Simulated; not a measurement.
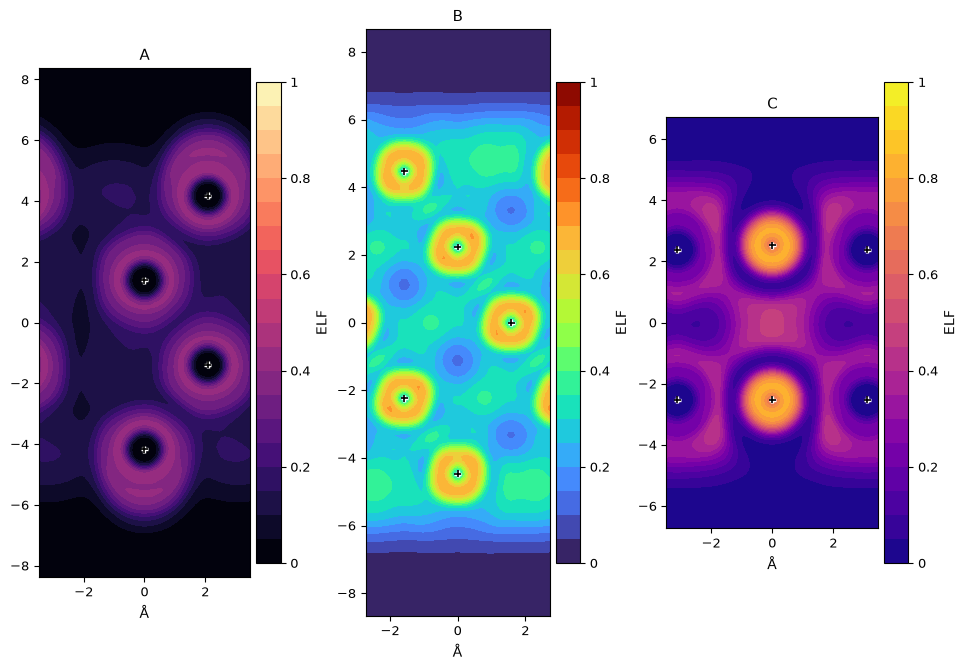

The electron localisation function of 3 systems, each on a plane through atoms (crosses mark nuclei in the plane).

All numbers below come from an electronic-structure code, DFT PBE, scalar-relativistic, plane waves, PAW.

System 1: YbZn (slab), the (110) plane of the calculation cell, a cut from vacuum to vacuum. Built by placing these elements on a known structure type; computed without spin polarisation; no Hubbard U on the f states and no spin–orbit coupling.

```xyz
6
Lattice="3.5884 0.0000 0.0000 0.0000 5.0747 0.0000 0.0000 0.0000 22.0747" Properties=species:S:1:pos:R:3 pbc="T T T"
Yb    0.0000    2.5374    8.5001
Zn    1.7942    0.0000    8.5001
Yb    0.0000    0.0000   10.9811
Zn    1.7942    2.5374   11.0301
Yb    0.0000    2.5374   13.5572
Zn    1.7942    0.0000   13.4157
```

System 2: Tl (slab), the (110) plane of the calculation cell, a cut from vacuum to vacuum. 

```xyz
4
Lattice="3.6124 0.0000 0.0000 -1.8062 3.1285 0.0000 0.0000 0.0000 23.3479" Properties=species:S:1:pos:R:3 pbc="T T T"
Tl    0.0000    2.0856    7.5000
Tl    1.8062    1.0428   10.2826
Tl    0.0000    2.0856   13.0653
Tl    1.8062    1.0428   15.8479
```

System 3: Ir (slab), the (110) plane of the calculation cell, a cut from vacuum to vacuum. Not relaxed (largest force component 0.5 eV/Å); computed without spin polarisation.

Match each panel to its system.

Answer. Panel A is system 2, Tl: the plane holds Tl. Tl–Tl (3.48 Å): the ELF is about 0.20 at the midpoint (no shared electron pair shows on this line). Panel B is system 3, Ir: the plane holds Ir. Ir–Ir (2.74 Å): the ELF is about 0.35 at the midpoint (no localised pair shows between them). Panel C is system 1, YbZn: the plane holds Yb and Zn. Yb–Zn (3.11 Å): the ELF is about 0.20 at the midpoint; no localised pair shows between them.

Wall times: PBE single point (2 runs, 4 to 5 atoms), 7.7 to 13 s each on 2 threads; PBE relaxation (6 atoms), 78 s on 4 threads. They ran on Arm Neoverse V1. Launch command of the longest: `dft run input.yaml --threads 4 --pin off --max-ram 10240MiB --backend cpu --events-out ev --progress --plain --runs-dir out`. Each time covers all that its run computed. The hosts were shared, and the program was a development build.
